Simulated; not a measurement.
## Geometry relaxation of IrO (part 1 of 2)

System: IrO (F-43m, 2 atoms in the cell).
Method: DFT PBE, scalar-relativistic, plane waves, PAW, no spin polarisation.

The structure was built on a prototype by a generator; it need not be a known phase. Figures and captions count atoms from 1; the log counts them from 0 in places.

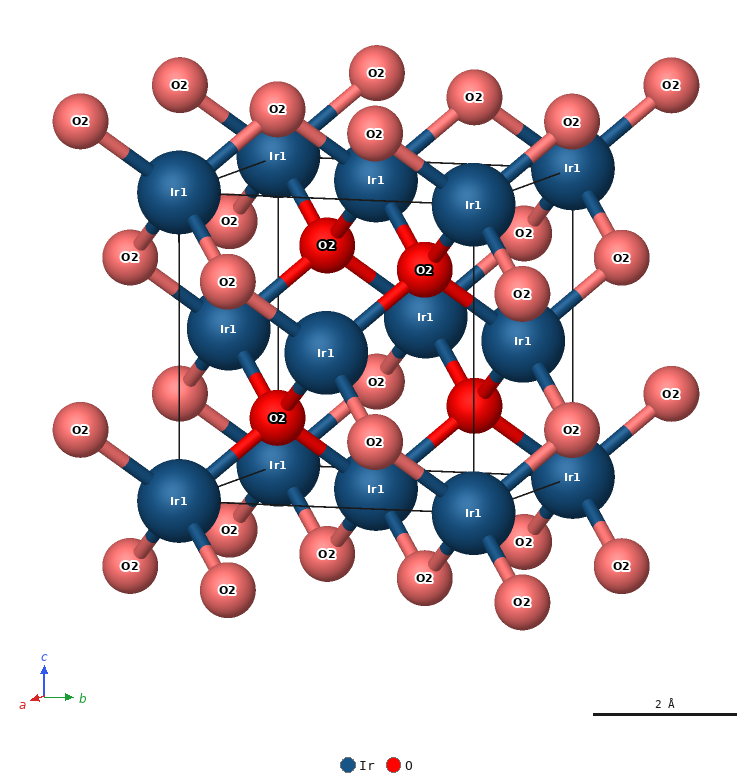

Figure 1. The input geometry (ball-and-stick view of the cell 4 times as large as that of the calculation, set on its symmetry axes, seen slightly off an axis; neighbours outside the cell are drawn fainter; atoms are numbered from 1 in the order of the input). An atom can appear more than once, as a periodic image. Near neighbours in the periodic cell (some may lie outside the picture): Ir has 4 O at 1.89 Å; O has 4 Ir at 1.89 Å.

### Results in brief

| quantity | value |
| --- | --- |
| outcome | converged |
| space group (tolerance 0.01 Å) | F-43m (216) |
| electrons treated | 23 |
| free energy | −12498.8830 eV |
| Fermi energy | 15.332 eV |
| gap on the k-point mesh | none (metallic) |
| pressure | 0.03 GPa |
| final volume | 27.12 Å³ |
| largest force (length of the vector) at the end | under 0.001 eV/Å |
| final cell | a = 3.373 Å, b = 3.373 Å, c = 3.373 Å, α = 60.00°, β = 60.00°, γ = 60.00° |
| hardware | 1 thread of Intel Xeon @ 2.50GHz (Skylake/Cascade Lake), 189 GiB of memory available, shared host |
| wall time | 27 s |
| peak memory | 0.33 GiB |

### Remarks

Spin–orbit coupling is left out, which matters for Ir. The cell holds an odd number of electrons but the run has no spin polarisation.

### Input
```yaml
crystal:
  lattice:
    - [0.0, 2.1784500668, 2.1784500668]
    - [2.1784500668, 0.0, 2.1784500668]
    - [2.1784500668, 2.1784500668, 0.0]
  atoms:
    - { symbol: Ir, position: [0.0, 0.0, 0.0] }
    - { symbol: O, position: [0.25, 0.25, 0.25] }
basis:
  ecutwfc: 420
kpoints:
  mp_grid: { grid: [8, 8, 8] }
hamiltonian:
  xc: pbe
scf:
  occupations: { method: gaussian, width: 0.1 }
output:
  forces: true
  stress: true
  eigenvalues: true
relax:
  adjacent_minimum: "off"
  f_tol: 0.05
  max_steps: 80
  cell: { stress_tol: 0.5 }
```

Command:
```bash
dft run input.yaml --threads 1 --pin off --max-ram 2560MiB --backend cpu --events-out ev --progress --plain --runs-dir out
```

### Log
```
Engine: dft, x86_64-unknown-linux-gnu
Pseudopotentials: kind: paw
Pseudopotential: Ir, paw, valence charge 17, recommended cutoff 420 eV (normal), Ir.paw
Pseudopotential: O, paw, valence charge 6, recommended cutoff 420 eV (normal), O.paw
Functional definition: PBE
  parameter kappa = 0.804
  parameter beta = 0.06672455060314922
  exchange = pbe_x(kappa = kappa, mu = beta*pi^2/3)
  correlation = pbe_c(beta = beta)
Crystal: 2 atoms, lattice volume = 20.676 Å³
Basis set: ecut = 420 eV, 411 PW (Γ), exchange–correlation on 48×48×48 points (8 copies of the dense FFT grid, shifted against one another)
Bands: 16, of which v1, the nominal top of the filled ones, is band 12 counted from 1 (11 counted from 0)
Symmetry: 24 space group operations
Space group: F-43m (ITA 216), of the structure as read, at distance tolerance 2.7e-5 Å
k-points: 29 of 512 (time reversal used)
Non-local potential: Ir, projectors of the file, l = 0: 3, l = 1: 2, l = 2: 2, l = 3: 1
Non-local potential: O, projectors of the file, l = 0: 2, l = 1: 2, l = 2: 1
PAW form: soft (Blöchl's): semilocal exchange-correlation on the pseudo side does not see the compensation charge
PAW one-centre angular grid: Ir, 590 points (default); XC on 64 Gauss nodes
PAW one-centre angular grid: O, 110 points (default); XC on 64 Gauss nodes
Initial density: superposition of atomic densities (neutral atoms: chi_scale 0, normalization atom), corrected by the library's trained network
Initial wavefunctions: pseudopotential atomic-orbital guess
Functional: x = pbe(κ = 0.804, μ = 0.2195149727645171), c = pbe(β = 0.06672455060314922)
SCF iter   1: F=—  HF=-12497.433377 eV  |F-HF|=—  |Δ(HF+E_count)|=         —  Δρ=2.61e-2  dr2=1.70e-1  ethr=1.77e-3  ⟨swp⟩=4.9  Hψ=2155  notcnv=0
preconditioner: auto → none  [metal: Δε(μ)=0.024 eV  Ē_g=14.745 eV  σ=0.100 eV  W_gap=0.14  n_scr=8 (ndim 8)  ℏωp=31.6 eV  f_vac=0.008  D(μ)=2.71/eV (n_scr^D=50)  sad-step TF]
SCF iter   2: F=—  HF=-12497.414649 eV  |F-HF|=—  |Δ(HF+E_count)|=   1.87e-2  Δρ=1.79e-2  dr2=8.21e-2  ethr=7.40e-4  ⟨swp⟩=1.8  Hψ=724  notcnv=0
SCF iter   3: F=—  HF=-12497.398957 eV  |F-HF|=—  |Δ(HF+E_count)|=   1.57e-2  Δρ=1.70e-3  dr2=4.87e-4  ethr=3.57e-4  ⟨swp⟩=2.1  Hψ=671  notcnv=0  defer=1
SCF iter   4: F=—  HF=-12497.398890 eV  |F-HF|=—  |Δ(HF+E_count)|=   6.64e-5  Δρ=3.02e-4  dr2=9.91e-6  ethr=2.12e-6  ⟨swp⟩=2.1  Hψ=656  notcnv=0  defer=1
SCF iter   5: F=—  HF=-12497.398913 eV  |F-HF|=—  |Δ(HF+E_count)|=   2.28e-5  Δρ=4.41e-5  dr2=1.07e-7  ethr=4.31e-8  ⟨swp⟩=2.1  Hψ=688  notcnv=0  defer=1
SCF iter   6: F=-12497.398913 eV  HF=-12497.398913 eV  |F-HF|=1.04e-9  |Δ(HF+E_count)|=   8.87e-8  Δρ=4.62e-6  dr2=1.33e-9  ethr=4.35e-10  ⟨swp⟩=6.0  Hψ=2010  notcnv=0
SCF 1 converged in 6 iterations: F = -12497.398913 eV  dr2 = 1.33e-9
  greatest PAW one-centre occupation: 1.001 electrons in one spin orbital (limit 2), on the Ir atom at site 0 (counted from 0), in its partial waves of l = 1
relax step   1: F+E_penalty+E_count = -12497.39891325 eV  Δ(F+E_penalty+E_count) = +0.000e0 eV  max|allowed force component| = 4.626e-16 eV/Å  Δτ_max = 0.0000 Å  P = +95.698 GPa  Ω = 20.676 Å³  (6 SCF iters, dr2 threshold 1.00e-7 eV, accepted)
Crystal: 2 atoms, lattice volume = 23.850 Å³
Basis set: ecut = 420 eV, 459 PW (Γ), exchange–correlation on 48×48×48 points (8 copies of the dense FFT grid, shifted against one another)
Initial density: handed on by an earlier stage of this run
Initial wavefunctions: those handed on with the density
iter 1 solved again at ethr=4.00e-4 eV; its pass at ethr=3.10e-3 eV (dr2=9.21e-2 eV) is discarded
SCF iter   1: F=—  HF=-12498.587302 eV  |F-HF|=—  |Δ(HF+E_count)|=         —  Δρ=2.42e-2  dr2=9.21e-2  ethr=4.00e-4  ⟨swp⟩=1.0  Hψ=2764  notcnv=0
preconditioner: auto → none  [metal: Δε(μ)=0.013 eV  Ē_g=13.136 eV  σ=0.100 eV  W_gap=0.07  n_scr=8 (ndim 8)  ℏωp=29.4 eV  f_vac=0.004  D(μ)=1.93/eV (n_scr^D=14)]
SCF iter   2: F=—  HF=-12498.570667 eV  |F-HF|=—  |Δ(HF+E_count)|=   1.66e-2  Δρ=8.70e-3  dr2=1.37e-2  ethr=4.00e-4  ⟨swp⟩=2.0  Hψ=615  notcnv=0
SCF iter   3: F=—  HF=-12498.569149 eV  |F-HF|=—  |Δ(HF+E_count)|=   1.52e-3  Δρ=1.08e-3  dr2=1.47e-4  ethr=5.95e-5  ⟨swp⟩=2.4  Hψ=646  notcnv=0
SCF iter   4: F=—  HF=-12498.569220 eV  |F-HF|=—  |Δ(HF+E_count)|=   7.13e-5  Δρ=2.46e-4  dr2=7.53e-6  ethr=6.38e-7  ⟨swp⟩=2.2  Hψ=634  notcnv=0
iter 5 did not close the SCF: its close was put off for the readings that it lacked (scf_convergence_deferred on its scf_iter line)
SCF iter   5: F=-12498.569223 eV  HF=-12498.569223 eV  |F-HF|=4.42e-9  |Δ(HF+E_count)|=   2.25e-6  Δρ=1.70e-5  dr2=2.32e-8  ethr=3.27e-8  ⟨swp⟩=2.3  Hψ=641  notcnv=0
SCF iter   6: F=-12498.569223 eV  HF=-12498.569223 eV  |F-HF|=7.02e-10  |Δ(HF+E_count)|=   1.19e-8  Δρ=2.97e-6  dr2=1.10e-9  ethr=1.01e-10  ⟨swp⟩=1.7  Hψ=1513  notcnv=0
SCF 2 converged in 6 iterations: F = -12498.569223 eV  dr2 = 1.10e-9
  greatest PAW one-centre occupation: 1.000 electrons in one spin orbital (limit 2), on the Ir atom at site 0 (counted from 0), in its partial waves of l = 0
relax step   2: F+E_penalty+E_count = -12498.56922258 eV  Δ(F+E_penalty+E_count) = -1.170e0 eV  max|allowed force component| = 3.701e-16 eV/Å  Δτ_max = 0.0000 Å  P = +30.806 GPa  Ω = 23.850 Å³  energy of the carried Pulay correction = -1.063e-2 eV  (6 SCF iters, dr2 threshold 2.00e-7 eV, accepted)
Crystal: 2 atoms, lattice volume = 25.720 Å³
Basis set: ecut = 420 eV, 531 PW (Γ), exchange–correlation on 48×48×48 points (8 copies of the dense FFT grid, shifted against one another)
iter 1 solved again at ethr=4.91e-5 eV; its pass at ethr=3.10e-3 eV (dr2=1.13e-2 eV) is discarded
SCF iter   1: F=—  HF=-12498.783813 eV  |F-HF|=—  |Δ(HF+E_count)|=         —  Δρ=8.74e-3  dr2=1.13e-2  ethr=4.91e-5  ⟨swp⟩=1.0  Hψ=2728  notcnv=0
preconditioner: auto → none  [metal: Δε(μ)=0.168 eV  Ē_g=12.442 eV  σ=0.100 eV  W_gap=0.49  n_scr=8 (ndim 8)  ℏωp=28.4 eV  f_vac=0.006  D(μ)=2.00/eV (n_scr^D=14)]
SCF iter   2: F=—  HF=-12498.781975 eV  |F-HF|=—  |Δ(HF+E_count)|=   1.84e-3  Δρ=3.20e-3  dr2=1.62e-3  ethr=4.90e-5  ⟨swp⟩=2.0  Hψ=590  notcnv=0
SCF iter   3: F=—  HF=-12498.781968 eV  |F-HF|=—  |Δ(HF+E_count)|=   7.82e-6  Δρ=4.20e-4  dr2=2.31e-5  ethr=7.03e-6  ⟨swp⟩=2.3  Hψ=614  notcnv=0
SCF iter   4: F=—  HF=-12498.782001 eV  |F-HF|=—  |Δ(HF+E_count)|=   3.39e-5  Δρ=1.03e-4  dr2=1.19e-6  ethr=1.00e-7  ⟨swp⟩=2.4  Hψ=635  notcnv=0
iter 5 did not close the SCF: its close was put off for the readings that it lacked (scf_convergence_deferred on its scf_iter line)
SCF iter   5: F=-12498.782002 eV  HF=-12498.782002 eV  |F-HF|=1.10e-9  |Δ(HF+E_count)|=   7.54e-7  Δρ=7.41e-6  dr2=7.36e-9  ethr=5.19e-9  ⟨swp⟩=2.3  Hψ=627  notcnv=0
SCF iter   6: F=-12498.782002 eV  HF=-12498.782002 eV  |F-HF|=1.06e-10  |Δ(HF+E_count)|=   2.07e-9  Δρ=9.65e-7  dr2=1.53e-10  ethr=3.20e-11  ⟨swp⟩=1.8  Hψ=1416  notcnv=0
SCF 3 converged in 6 iterations: F = -12498.782002 eV  dr2 = 1.53e-10
relax step   3: F+E_penalty+E_count = -12498.78200222 eV  Δ(F+E_penalty+E_count) = -2.128e-1 eV  max|allowed force component| = 3.331e-16 eV/Å  Δτ_max = 0.0000 Å  P = +7.976 GPa  Ω = 25.720 Å³  energy of the carried Pulay correction = -1.621e-2 eV  (6 SCF iters, dr2 threshold 2.00e-7 eV, accepted)
Crystal: 2 atoms, lattice volume = 26.444 Å³
iter 1 solved again at ethr=4.73e-6 eV; its pass at ethr=3.10e-3 eV (dr2=1.09e-3 eV) is discarded
SCF iter   1: F=—  HF=-12498.800142 eV  |F-HF|=—  |Δ(HF+E_count)|=         —  Δρ=2.78e-3  dr2=1.06e-3  ethr=4.73e-6  ⟨swp⟩=1.7  Hψ=2633  notcnv=0
preconditioner: auto → none  [insulator: Δε(μ)=0.184 eV  Ē_g=12.193 eV  σ=0.100 eV  W_gap=0.52  n_scr=14 (ndim 8)  ℏωp=28.0 eV  f_vac=0.006  D(μ)=2.06/eV (n_scr^D=14)  ε∞_Penn≈6.3]
SCF iter   2: F=—  HF=-12498.799993 eV  |F-HF|=—  |Δ(HF+E_count)|=   1.50e-4  Δρ=1.05e-3  dr2=1.55e-4  ethr=4.62e-6  ⟨swp⟩=2.0  Hψ=584  notcnv=0
SCF iter   3: F=—  HF=-12498.800021 eV  |F-HF|=—  |Δ(HF+E_count)|=   2.83e-5  Δρ=1.35e-4  dr2=2.26e-6  ethr=6.75e-7  ⟨swp⟩=2.0  Hψ=598  notcnv=0
iter 4 did not close the SCF: its close was put off for the readings that it lacked (scf_convergence_deferred on its scf_iter line)
SCF iter   4: F=-12498.800023 eV  HF=-12498.800023 eV  |F-HF|=5.93e-8  |Δ(HF+E_count)|=   1.63e-6  Δρ=3.32e-5  dr2=1.28e-7  ethr=9.84e-9  ⟨swp⟩=2.3  Hψ=627  notcnv=0
iter 5 did not close the SCF: its close was put off for the readings that it lacked (scf_convergence_deferred on its scf_iter line)
SCF iter   5: F=-12498.800023 eV  HF=-12498.800023 eV  |F-HF|=2.89e-10  |Δ(HF+E_count)|=   8.80e-8  Δρ=2.71e-6  dr2=1.13e-9  ethr=5.56e-10  ⟨swp⟩=2.3  Hψ=632  notcnv=0
SCF iter   6: F=-12498.800023 eV  HF=-12498.800023 eV  |F-HF|=3.64e-12  |Δ(HF+E_count)|=  8.00e-11  Δρ=2.74e-7  dr2=1.09e-11  ethr=4.92e-12  ⟨swp⟩=1.0  Hψ=1290  notcnv=0
SCF 4 converged in 6 iterations: F = -12498.800023 eV  dr2 = 1.09e-11
relax step   4: F+E_penalty+E_count = -12498.80002265 eV  Δ(F+E_penalty+E_count) = -1.802e-2 eV  max|allowed force component| = 4.302e-16 eV/Å  Δτ_max = 0.0000 Å  P = +1.052 GPa  Ω = 26.444 Å³  energy of the carried Pulay correction = -1.826e-2 eV  (6 SCF iters, dr2 threshold 2.00e-7 eV, accepted)
Crystal: 2 atoms, lattice volume = 26.562 Å³
iter 1 solved again at ethr=1.14e-7 eV; its pass at ethr=3.10e-3 eV (dr2=2.61e-5 eV) is discarded
SCF iter   1: F=—  HF=-12498.800069 eV  |F-HF|=—  |Δ(HF+E_count)|=         —  Δρ=4.28e-4  dr2=2.44e-5  ethr=1.14e-7  ⟨swp⟩=2.0  Hψ=2549  notcnv=0
preconditioner: auto → none  [insulator: Δε(μ)=0.186 eV  Ē_g=12.155 eV  σ=0.100 eV  W_gap=0.53  n_scr=14 (ndim 8)  ℏωp=27.9 eV  f_vac=0.004  D(μ)=2.07/eV (n_scr^D=26)  ε∞_Penn≈6.3]
SCF iter   2: F=—  HF=-12498.800082 eV  |F-HF|=—  |Δ(HF+E_count)|=   1.26e-5  Δρ=1.60e-4  dr2=3.42e-6  ethr=1.06e-7  ⟨swp⟩=2.0  Hψ=583  notcnv=0
iter 3 did not close the SCF: its close was put off for the readings that it lacked (scf_convergence_deferred on its scf_iter line)
SCF iter   3: F=-12498.800082 eV  HF=-12498.800082 eV  |F-HF|=2.82e-8  |Δ(HF+E_count)|=   3.16e-7  Δρ=2.18e-5  dr2=6.13e-8  ethr=1.49e-8  ⟨swp⟩=2.0  Hψ=592  notcnv=0
iter 4 did not close the SCF: its close was put off for the readings that it lacked (scf_convergence_deferred on its scf_iter line)
SCF iter   4: F=-12498.800082 eV  HF=-12498.800082 eV  |F-HF|=8.89e-10  |Δ(HF+E_count)|=   3.79e-8  Δρ=4.98e-6  dr2=3.02e-9  ethr=2.66e-10  ⟨swp⟩=3.0  Hψ=761  notcnv=0
iter 5 did not close the SCF: its close was put off for the readings that it lacked (scf_convergence_deferred on its scf_iter line)
SCF iter   5: F=-12498.800082 eV  HF=-12498.800082 eV  |F-HF|=1.09e-11  |Δ(HF+E_count)|=   1.67e-9  Δρ=4.84e-7  dr2=3.04e-11  ethr=1.31e-11  ⟨swp⟩=2.4  Hψ=665  notcnv=0
SCF iter   6: F=-12498.800082 eV  HF=-12498.800082 eV  |F-HF|=7.28e-12  |Δ(HF+E_count)|=  3.64e-12  Δρ=3.08e-8  dr2=1.97e-13  ethr=1.00e-12  ⟨swp⟩=1.0  Hψ=1045  notcnv=0
SCF 5 converged in 6 iterations: F = -12498.800082 eV  dr2 = 1.97e-13
relax step   5: F+E_penalty+E_count = -12498.80008241 eV  Δ(F+E_penalty+E_count) = -5.976e-5 eV  max|allowed force component| = 3.053e-16 eV/Å  Δτ_max = 0.0000 Å  P = +0.004 GPa  Ω = 26.562 Å³  energy of the carried Pulay correction = -1.859e-2 eV  (6 SCF iters, dr2 threshold 2.00e-7 eV, accepted)
Initial wavefunctions: pseudopotential atomic-orbital guess (no wavefunctions were taken with the density)
iter 1 solved again at ethr=4.76e-6 eV; its pass at ethr=3.10e-3 eV (dr2=1.09e-3 eV) is discarded
SCF iter   1: F=—  HF=-12498.874285 eV  |F-HF|=—  |Δ(HF+E_count)|=         —  Δρ=4.18e-3  dr2=9.67e-4  ethr=4.76e-6  ⟨swp⟩=2.0  Hψ=2953  notcnv=0
preconditioner: auto → none  [insulator: Δε(μ)=0.183 eV  Ē_g=12.155 eV  σ=0.100 eV  W_gap=0.52  n_scr=14 (ndim 8)  ℏωp=27.9 eV  f_vac=0.004  D(μ)=2.07/eV (n_scr^D=26)  ε∞_Penn≈6.3]
SCF iter   2: F=—  HF=-12498.875580 eV  |F-HF|=—  |Δ(HF+E_count)|=   1.30e-3  Δρ=1.76e-3  dr2=1.21e-4  ethr=4.20e-6  ⟨swp⟩=2.0  Hψ=583  notcnv=0
SCF iter   3: F=—  HF=-12498.876083 eV  |F-HF|=—  |Δ(HF+E_count)|=   5.02e-4  Δρ=3.15e-4  dr2=5.67e-6  ethr=5.26e-7  ⟨swp⟩=2.0  Hψ=597  notcnv=0
SCF iter   4: F=—  HF=-12498.876117 eV  |F-HF|=—  |Δ(HF+E_count)|=   3.38e-5  Δρ=6.75e-5  dr2=3.91e-7  ethr=2.46e-8  ⟨swp⟩=2.0  Hψ=750  notcnv=0
SCF iter   5: F=—  HF=-12498.876115 eV  |F-HF|=—  |Δ(HF+E_count)|=   1.72e-6  Δρ=5.77e-6  dr2=2.74e-9  ethr=1.70e-9  ⟨swp⟩=2.1  Hψ=667  notcnv=0
SCF iter   6: F=-12498.876115 eV  HF=-12498.876115 eV  |F-HF|=1.40e-10  |Δ(HF+E_count)|=   1.86e-9  Δρ=8.84e-7  dr2=1.71e-10  ethr=8.70e-12  ⟨swp⟩=4.0  Hψ=1453  notcnv=0
SCF 6 converged in 6 iterations: F = -12498.876115 eV  dr2 = 1.71e-10
relax step   6: F+E_penalty+E_count = -12498.87611505 eV  Δ(F+E_penalty+E_count) = -7.603e-2 eV  max|allowed force component| = 2.498e-16 eV/Å  Δτ_max = 0.0000 Å  P = +4.050 GPa  Ω = 26.562 Å³  stress off target by 4.05e0 GPa  SCF on the basis re-selected at this cell (its energy is not comparable with the rows above)  (6 SCF iters)
basis re-selected at this cell: Δ(F+E_penalty+E_count) = -7.603e-2 eV, ΔP = +4.047 GPa vs the last step (what re-selecting the basis moved, of the pressure what is left beyond the Pulay correction that the steps carried, after the strain that the cell walked since its last selection, with what the two solves' SCF thresholds leave and, on support functions, any second-order correction that the steps lacked; it is no measure of the basis error at this ecutwfc). This SCF's stress stands 4.05e0 GPa from its target on what of the cell is left free (relax.cell.stress_tol is 5.00e-1 GPa) and its largest allowed force component is 2.50e-16 eV/Å (relax.f_tol is 5.00e-2 eV/Å): not within both, so this SCF does not close the relaxation
Crystal: 2 atoms, lattice volume = 27.033 Å³
iter 1 solved again at ethr=1.25e-6 eV; its pass at ethr=3.10e-3 eV (dr2=2.88e-4 eV) is discarded
```
